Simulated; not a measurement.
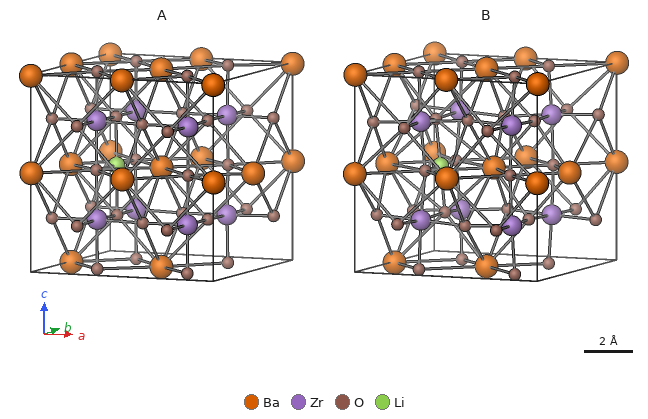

Two geometries of a defect cell of composition Ba₈Zr₈O₂₄Li, drawn at one scale. One is the start of a relaxation, the other its converged end. A ball-and-stick model of the cell of the calculation (origin shifted), seen slightly off an axis.

These are results of DFT, PBEsol, PAW, plane waves, not measurements. (plane-wave cutoff 420 eV; k-point mesh 1 × 1 × 1; mesh shifted by (0.25, 0.25, 0.25); collinear spin; atoms relaxed in a fixed cell; force threshold 0.03 eV/Å; at most 80 steps)

Q: Which one is relaxed?

A: Structure B is the relaxed one. After 8 accepted moves (10 points after the start) the energy has fallen by 2.294 eV per cell of the calculation. The largest force component goes from 5 to 0.027 eV/Å. The line search rejected the trial steps at points 6, 8 of the run, counted from 0. The largest move is that of a Ba atom, 0.37 Å along +a. By element the largest moves are Ba 0.37 Å, O 0.23 Å, Zr 0.07 Å, Li 0.03 Å. The cell doesn't change. Near-neighbour distances that change, for instance: Ba–Ba 4.194 → 3.479 Å, Ba–Li 2.072 → 2.442 Å, Ba–O 2.932 → 3.282 Å, Ba–Li 2.097 → 2.442 Å. Among the angles between lasting bonds that change: Ba–O–Zr 89.5° → 103.1°, Zr–O–Zr 179.0° → 167.5°, Zr–O–Zr 178.8° → 167.6°.

Limits of the set-up: the periodic images lie only 8.4 Å apart, so the values are limited by the cell's size.

Run time: the PBEsol relaxation behind this (41 atoms in its input) needed 2 min of wall time on 8 threads of Intel Xeon Platinum 8259CL. The command was `dft run in.yaml --threads 8 --pin off --max-ram 13300MiB --runs-dir r --events-out ev --progress --plain`. The host was shared, and the program was a development build.
